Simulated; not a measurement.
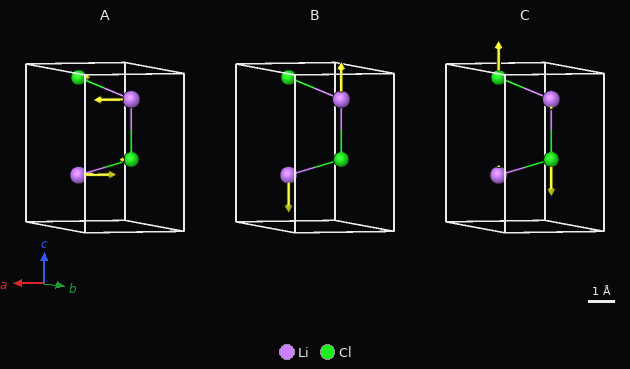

Three optical modes of solid LiCl (a generated structure) at the zone centre, in no order (one member of each degenerate set). The yellow arrows give the relative displacements of the atoms. Style: ball-and-stick. Shown: the cell of the calculation, from a free direction.

Method: DFT PBE, scalar-relativistic, plane waves, PAW. Settings: plane-wave cutoff 420 eV; k-point mesh 6 × 6 × 4; occupations fixed; no spin polarisation.

Frequencies are those without the non-analytic (LO–TO) term.

Q: Rank the modes by frequency, softest first.

A: C (186 cm⁻¹), A (302 cm⁻¹), B (356 cm⁻¹). C, B₁: All motion is along c; atoms of one kind move against one another, with no net shift of any sublattice; it stretches short Cl–Li bonds (2.39 Å). A, E₂: All motion is along a; atoms of one kind move against one another, with no net shift of any sublattice; it stretches short Cl–Li bonds (2.39 Å); the kinetic energy is shared as Li 85 %, Cl 15 %. B, B₁: The Cl atoms hardly move; all motion is along c; atoms of one kind move against one another, with no net shift of their sublattice; it stretches short Cl–Li bonds (2.39 Å).

Time and hardware: the PBE phonon run behind this took 67 s of wall time on one thread of Arm Neoverse V2, with a peak memory of 0.52 GiB. Launch command: `dft run input.yaml --threads 1 --pin off --max-ram 2560MiB --backend cpu --events-out ev --progress --plain --runs-dir out`. The host was shared, so the time is rough. The program was a development build.
